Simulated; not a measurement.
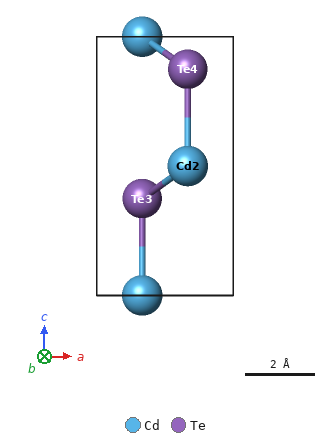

Fig. 1: The input geometry (ball-and-stick view of the cell of the calculation, along the b axis; atoms are numbered from 1 in the order of the input).

# Band-structure calculation of CdTe (part 1 of 2)

The run: band-structure calculation of CdTe (P6₃mc, 4 atoms in the cell). Method and program: DFT, HSE06, plane waves, PAW, no spin polarisation (unnamed code).

The structure was built on a prototype by a generator. The geometry comes from this level: r2SCAN (a point of a series of strains). Figures and captions count atoms from 1; the log counts them from 0 in places.

The program's output:
```
Warning: output.stress: scf.convergence.dr2_threshold = 1e-7 eV (the SCF's general default) is looser than the 4e-10 eV advised for a printed stress (1e-10 eV for each atom of the cell: 4). What an SCF threshold leaves in a stress goes as its square root, and in the free energy as the threshold itself, and one threshold admits the most on a small cell: of the crystals measured, under no hybrid functional and no lock of the moments, on runs that ended without the residual-converged pass, on stresses that held no estimate of that error, the worst erred by over 100 MPa in a component at 1e-7 eV an atom and by under 5 at 1e-10. Set scf.convergence.dr2_threshold to 4e-10 eV or tighter. The threshold is an SCF's pass mark: one that does not reach it within its budget of iterations ends unconverged, or closes short of it on a stop that the run arms, and scf.convergence.dr2_threshold's page says what that costs each kind of run
Warning: output.stress: scf.exx.energy_threshold = 1e-6 eV is looser than the 4e-8 eV advised for a stress under a hybrid functional (1e-8 eV for each atom of the cell: 4). Every SCF of the exchange loop can meet its threshold on dr2 while the loop round them stops early: no threshold on dr2 bounds what that leaves in the stress. Set scf.exx.energy_threshold to 4e-8 eV or tighter. The threshold is the loop's pass mark: a loop that does not reach it within its budget of cycles ends unconverged, and scf.exx.energy_threshold's page has the law
scf.n_extra_bands = 5 over 36 filled bands (N_el = 72.0): the run solves 41 bands
Engine: dft, aarch64-unknown-linux-gnu
Pseudopotentials: kind: paw
Pseudopotential: Cd, paw, valence charge 20, recommended cutoff 420 eV (normal), Cd.paw
Pseudopotential: Te, paw, valence charge 16, recommended cutoff 420 eV (normal), Te.paw
Functional definition: HSE06
  parameter a = 0.25
  parameter omega = 0.11/bohr
  exchange = pbe_x - a*pbe_x_sr(omega) + a*exact_x_sr(omega)
  correlation = pbe_c
davidson cushion auto → on  (no smearing: the cushion is to keep the highest requested band from converging to the state above it; pin scf.eigensolver.cushion to override)
Crystal: 4 atoms, lattice volume = 141.275 Å³
Basis set: ecut = 420 eV, 2779 PW (Γ), exchange–correlation on 64×64×108 points (8 copies of the dense FFT grid, shifted against one another)
Bands: 41, of which v1, the nominal top of the filled ones, is band 36 counted from 1 (35 counted from 0)
Symmetry: 12 space group operations
Space group: P63mc (ITA 186), of the structure as read, at distance tolerance 5.2e-5 Å
k-points: 14 of 72
Non-local potential: Cd, projectors of the file, l = 0: 3, l = 1: 2, l = 2: 2, l = 3: 1
Non-local potential: Te, projectors of the file, l = 0: 2, l = 1: 2, l = 2: 2, l = 3: 2
PAW form: soft (Blöchl's): semilocal exchange-correlation on the pseudo side does not see the compensation charge
PAW frozen core: Cd, regenerated for the run's functional, and the local potential with it (the file was generated under x = pbe(κ = 0.804, μ = 0.2195149727645171), c = pbe(β = 0.06672455060314922))
PAW frozen core: Te, regenerated for the run's functional, and the local potential with it (the file was generated under x = pbe(κ = 0.804, μ = 0.2195149727645171), c = pbe(β = 0.06672455060314922))
PAW one-centre angular grid: Cd, 590 points (default); XC on 64 Gauss nodes
PAW one-centre angular grid: Te, 590 points (default); XC on 64 Gauss nodes
Initial density: superposition of atomic densities (neutral atoms: chi_scale 0, normalization atom), corrected by the library's trained network
Initial wavefunctions: pseudopotential atomic-orbital guess
Functional: x = pbe(κ = 0.804, μ = 0.2195149727645171), c = pbe(β = 0.06672455060314922), warm-up for x = pbe(κ = 0.804, μ = 0.2195149727645171) + 0.25 (exact − pbe) at short range (hse, ω = 0.20786987370883472 Å⁻¹), c = pbe(β = 0.06672455060314922); HSE06 as pw.x's `hse` composes it (authors' and Libxc's form: `xc: wpbeh`)
SCF iter   1: F=—  HF=-30470.648760 eV  |F-HF|=—  |Δ(HF+E_count)|=         —  Δρ=1.61e-3  dr2=7.68e-3  ethr=1.77e-3  ⟨swp⟩=9.3  Hψ=2496  notcnv=0
preconditioner: auto → none  [insulator: Δε(μ)=0.673 eV  Ē_g=10.312 eV  n_scr=34 (ndim 8)  ℏωp=18.7 eV  f_vac=0.200]
iter 2 solved again at ethr=2.82e-7 eV; its pass at ethr=1.07e-5 eV (dr2=2.03e-4 eV) is discarded
SCF iter   2: F=—  HF=-30470.647620 eV  |F-HF|=—  |Δ(HF+E_count)|=   1.14e-3  Δρ=3.67e-4  dr2=2.10e-4  ethr=2.82e-7  ⟨swp⟩=3.3  Hψ=3243  notcnv=0
SCF iter   3: F=-30470.647811 eV  HF=-30470.647748 eV  |F-HF|=6.28e-5  |Δ(HF+E_count)|=   1.28e-4  Δρ=1.62e-4  dr2=4.65e-5  ethr=2.82e-7  ⟨swp⟩=3.0  Hψ=1724  notcnv=0
SCF 1 stopped early in 3 iterations: F = -30470.647811 eV  dr2 = 4.65e-5
  greatest PAW one-centre occupation: 1.000 electrons in one spin orbital (limit 2), on the Cd atom at site 1 (counted from 0), in its partial waves of l = 0
Initial density: handed on by an earlier stage of this run
Initial wavefunctions: those handed on with the density
Functional: x = pbe(κ = 0.804, μ = 0.2195149727645171) + 0.25 (exact − pbe) at short range (hse, ω = 0.20786987370883472 Å⁻¹), c = pbe(β = 0.06672455060314922); HSE06 as pw.x's `hse` composes it (authors' and Libxc's form: `xc: wpbeh`)
Exchange kernel: α = 0.2500, screened, ω = 0.2079 Å⁻¹, Wigner–Seitz truncation, v(0) = 1040.9663 eV·Å³, q-mesh 6×6×2, nearest image of the exchange supercell L = 15.19 Å, pair-density grid 24×24×36, without the augmentation charges, whose exchange is taken in its separable form by FFT convolution over the k-point mesh (sized by the pseudopotential files, 27×27×54 at the most), smooth part of the exact exchange by density-matrix convolution
Frozen-core exchange: fock
SCF iter   1: F=—  HF=-30487.258918 eV  |F-HF|=—  |Δ(HF+E_count)|=         —  Δρ=5.60e-3  dr2=3.33e-2  ethr=6.46e-7  ⟨swp⟩=7.6  Hψ=2873  notcnv=0
preconditioner: auto → none  [insulator: Δε(μ)=1.480 eV  Ē_g=12.094 eV  n_scr=34 (ndim 8)  ℏωp=18.7 eV  f_vac=0.197]
SCF iter   2: F=—  HF=-30487.250522 eV  |F-HF|=—  |Δ(HF+E_count)|=   8.40e-3  Δρ=1.96e-3  dr2=3.99e-3  ethr=6.46e-7  ⟨swp⟩=4.0  Hψ=2170  notcnv=0
SCF iter   3: F=—  HF=-30487.266775 eV  |F-HF|=—  |Δ(HF+E_count)|=   1.63e-2  Δρ=1.44e-3  dr2=1.85e-3  ethr=6.46e-7  ⟨swp⟩=4.0  Hψ=2042  notcnv=0
SCF iter   4: F=—  HF=-30487.266472 eV  |F-HF|=—  |Δ(HF+E_count)|=   3.04e-4  Δρ=4.00e-4  dr2=1.57e-4  ethr=6.46e-7  ⟨swp⟩=3.0  Hψ=1571  notcnv=0
SCF iter   5: F=—  HF=-30487.266801 eV  |F-HF|=—  |Δ(HF+E_count)|=   3.30e-4  Δρ=1.54e-4  dr2=3.22e-5  ethr=1.66e-7  ⟨swp⟩=3.9  Hψ=1516  notcnv=0  defer=2
SCF iter   6: F=-30487.266793 eV  HF=-30487.266793 eV  |F-HF|=5.16e-7  |Δ(HF+E_count)|=   8.18e-6  Δρ=2.09e-5  dr2=2.97e-6  ethr=4.10e-8  ⟨swp⟩=3.0  Hψ=1552  notcnv=0
SCF 2 stopped early in 6 iterations: F = -30487.266793 eV  dr2 = 2.97e-6
  Residual-converged pass: ⟨swp⟩=4.0  Hψ=1815  notcnv=0  max |occ|·‖R‖ = 6.6e-6 eV (tolerance 6.7e-6 eV)  dr2=2.98e-6  dr2_onsite=6.63e-8  max |Δocc| = 0.0e0
  greatest PAW one-centre occupation: 1.000 electrons in one spin orbital (limit 2), on the Cd atom at site 0 (counted from 0), in its partial waves of l = 1
hybrid outer 1: dexx = +1.939e-2 eV, tail = 1.51e-4 eV
Exchange kernel: α = 0.2500, screened, ω = 0.2079 Å⁻¹, Wigner–Seitz truncation, v(0) = 1040.9663 eV·Å³, q-mesh 6×6×2, nearest image of the exchange supercell L = 15.19 Å, pair-density grid 24×24×36, without the augmentation charges, whose exchange is taken in its separable form by FFT convolution over the k-point mesh (sized by the pseudopotential files, 27×27×54 at the most), smooth part of the exact exchange by density-matrix convolution
Frozen-core exchange: fock
SCF iter   1: F=—  HF=-30487.267065 eV  |F-HF|=—  |Δ(HF+E_count)|=         —  Δρ=4.70e-5  dr2=2.52e-6  ethr=1.05e-6  ⟨swp⟩=2.9  Hψ=1299  notcnv=0
preconditioner: auto → none  [insulator: Δε(μ)=1.548 eV  Ē_g=12.046 eV  n_scr=34 (ndim 8)  ℏωp=18.7 eV  f_vac=0.197]
SCF iter   2: F=—  HF=-30487.267064 eV  |F-HF|=—  |Δ(HF+E_count)|=   2.05e-7  Δρ=1.84e-5  dr2=4.16e-7  ethr=3.35e-9  ⟨swp⟩=4.1  Hψ=1913  notcnv=0
SCF iter   3: F=—  HF=-30487.267064 eV  |F-HF|=—  |Δ(HF+E_count)|=   9.37e-8  Δρ=4.49e-6  dr2=7.79e-8  ethr=4.22e-10  ⟨swp⟩=3.0  Hψ=1568  notcnv=0
SCF iter   4: F=—  HF=-30487.267065 eV  |F-HF|=—  |Δ(HF+E_count)|=   4.84e-7  Δρ=3.36e-6  dr2=3.26e-8  ethr=1.37e-11  ⟨swp⟩=5.4  Hψ=2223  notcnv=0  defer=2
SCF iter   5: F=-30487.267065 eV  HF=-30487.267065 eV  |F-HF|=3.64e-11  |Δ(HF+E_count)|=   1.30e-8  Δρ=4.26e-7  dr2=7.25e-10  ethr=1.37e-11  ⟨swp⟩=4.0  Hψ=1736  notcnv=0
SCF 3 converged in 5 iterations: F = -30487.267065 eV  dr2 = 7.25e-10
  Residual-converged pass: ⟨swp⟩=3.0  Hψ=1364  notcnv=0  max |occ|·‖R‖ = 5.9e-7 eV (tolerance 6.3e-7 eV)  dr2=7.21e-10  dr2_onsite=3.88e-11  max |Δocc| = 0.0e0
  greatest PAW one-centre occupation: 1.000 electrons in one spin orbital (limit 2), on the Cd atom at site 1 (counted from 0), in its partial waves of l = 1
```

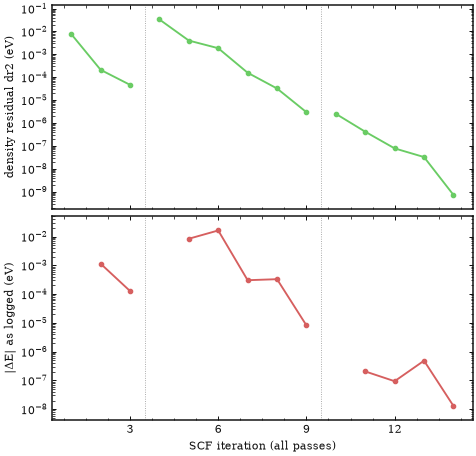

Fig. 2: Convergence of the self-consistent field: density residual dr2 and size of the energy change against the SCF iteration. The run starts with a semilocal functional; after that each stretch between dotted lines is one SCF of the hybrid functional between two exact rebuilds of the exchange operator by the outer loop. Early passes are stopped at a loose threshold. The passes take 3, 6 and 5 iterations.

```
hybrid outer 2: dexx = +8.647e-7 eV, tail = 5.15e-8 eV, Δε = 2.69e-3 eV (about 8.57e-5 eV left of the loop's levels), ΔF = 9.19e-4 eV/Å (tail 4.19e-4)
NSCF: frozen V_eff on 6 k-points
hybrid SCF converged: 2 outer / 11 inner (+3 warm-up), last move |dexx| = 8.65e-7 eV, tail = 5.15e-8 eV
Stability not checked: this state was not tested for a lower state beside it, because the functional holds exact exchange (a hybrid, or Hartree-Fock), whose exchange loop this test does not read (fock_operator; see scf.lower_state_search)
Free energy (F): -30487.267065 eV
Frozen-core exchange: fock
Harris-Foulkes:  -30487.267065 eV  (|F-HF|=3.64e-11)
Internal energy: -30487.267065 eV  (E = F + TS)
E sigma→0 (E₀):  -30487.267065 eV
Fermi energy:    6.483136 eV
--- Per-component energies (eV) ---
  E_band       = -1789.690223
  E_kinetic    = 1371.335593
  E_local      = -11027.278792  (includes V_loc(G=0)·N_el)
  E_nonlocal   = -554.419156
  E_hartree    = 5553.019972
  E_xc         = -481.711908
  E_vxc        = -517.596618  (∫ρ·V_xc dr)
  E_exx        = -266.871606  (= α·E_x^exact, valence–valence)
  E_paw        = -17364.161516  (= ΣΔE_a)
  E_vpaw       = -1634.031437  (= ΣTr[D̂ρ^β])
  E_aug_tail   = -0.000347  (compensation charges beyond the density's cutoff)
  E_ewald      = -7715.613878
  E_core_change = -1.565429  (= ΣΔE_core)
  E_smearing   = -0.000000  (= −TS)
  E_closure    = 0.000001  (closes the sum)
  Σ components = -30487.267065   (vs F -30487.267065, Δ=-3.64e-12)
--- Forces (eV/Å), atoms counted from 1 ---
  atom   1  Cd     0.00000000     0.00000000     0.00002567
  atom   2  Cd    -0.00000000    -0.00000000     0.00002567
  atom   3  Te    -0.00000000     0.00000000    -0.00004650
  atom   4  Te     0.00000000    -0.00000000    -0.00004650
  max |Σ_I F_I| component: 4.17e-5 eV/Å
--- Stress (GPa, compression-positive) ---
        0.044217       0.000000       0.000000
        0.000000       0.044217      -0.000000
       -0.000000      -0.000000      -0.004432
  P = ⅓ Tr σ = 0.0280 GPa (0.280 kbar)
--- Band table (eV; the first three rows and the last of 14) ---
  k-point 0: bands = ["-100.8027", "-100.8027", "-60.5219", "-60.5219", "-60.5219", "-60.5219", "-60.5214", "-60.5211", "-31.7272", "-31.7272", "-31.7260", "-31.7260", "-31.7259", "-31.7259", "-31.7174", "-31.7174", "-31.7171", "-31.7171", "-5.4925", "-5.1400", "-3.0554", "-3.0505", "-3.0505", "-3.0083", "-3.0083", "-2.8351", "-2.8351", "-2.8083", "-2.8083", "-2.3944", "1.9445", "5.6808", "5.6808", "6.4126", "6.4831", "6.4831", "8.0307", "8.9044", "11.8903", "11.8903", "12.1260"]
  k-point 1: bands = ["-100.8027", "-100.8027", "-60.5219", "-60.5219", "-60.5219", "-60.5219", "-60.5213", "-60.5213", "-31.7272", "-31.7272", "-31.7260", "-31.7260", "-31.7260", "-31.7260", "-31.7173", "-31.7173", "-31.7173", "-31.7173", "-5.3037", "-5.3037", "-3.0314", "-3.0314", "-3.0314", "-3.0314", "-2.8337", "-2.8337", "-2.8201", "-2.8201", "-2.8201", "-2.8201", "3.7080", "3.7080", "6.0559", "6.0559", "6.0559", "6.0559", "9.2952", "9.2952", "12.3440", "12.3440", "12.3440"]
  k-point 2: bands = ["-100.8027", "-100.8027", "-60.5219", "-60.5218", "-60.5218", "-60.5218", "-60.5214", "-60.5212", "-31.7272", "-31.7272", "-31.7260", "-31.7260", "-31.7259", "-31.7259", "-31.7174", "-31.7174", "-31.7171", "-31.7171", "-5.4082", "-5.1082", "-3.0397", "-3.0344", "-2.9878", "-2.9870", "-2.9674", "-2.8426", "-2.8350", "-2.8177", "-2.8052", "-2.3294", "2.0832", "4.6123", "5.0963", "5.3558", "6.1917", "6.2750", "9.1521", "9.8106", "11.5062", "12.2588", "12.3258"]
```

The HSE06 single point behind this (4 atoms in its input) needed 86 s on 4 threads of Arm Neoverse V2, with a peak memory of 2.5 GiB. The command was `dft run input.yaml --threads 4 --pin off --max-ram 4608MiB --backend cpu --events-out ev --progress --plain --runs-dir out`. The host was shared, so the time is rough. The unnamed code was a development build.
